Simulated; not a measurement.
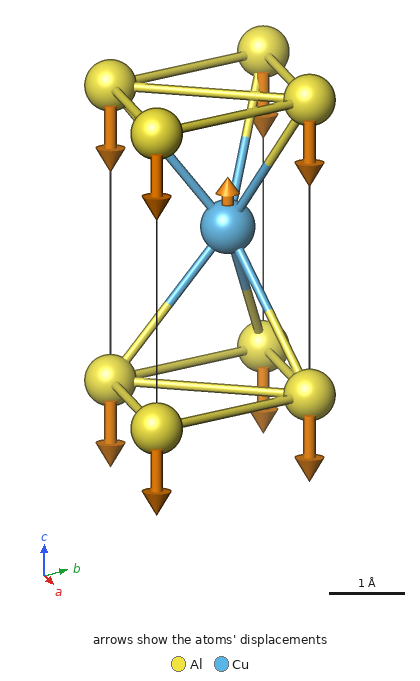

One vibrational mode of solid AlCu (a generated structure) at the zone centre. Displacements are drawn as orange arrows; their common scale and sign are arbitrary. Style: ball-and-stick. Shown: the cell of the calculation, slightly off an axis.

Computed with an electronic-structure code, DFT PBE, scalar-relativistic, plane waves, PAW. Settings: plane-wave cutoff 420 eV; k-point mesh 24 × 24 × 14; occupations fermi dirac; smearing width 0.15 eV; no spin polarisation.

The frequencies depend somewhat on the k-mesh and the smearing.

Q: Give the symmetry, activity and frequency of this mode.

A: This is the A₂″ mode at 300 cm⁻¹, the highest optical level, infrared-active by symmetry. The Al sublattice moves against the Cu sublattice, along c; the kinetic energy is shared as Al 70 %, Cu 30 %. The crystal is a metal, so free carriers screen the infrared response.

Timing: the PBE phonon run behind this took 3.2 min of wall time on one thread of Arm Neoverse V2, with a peak memory of 1.7 GiB. The host was shared, and the program was a development build.
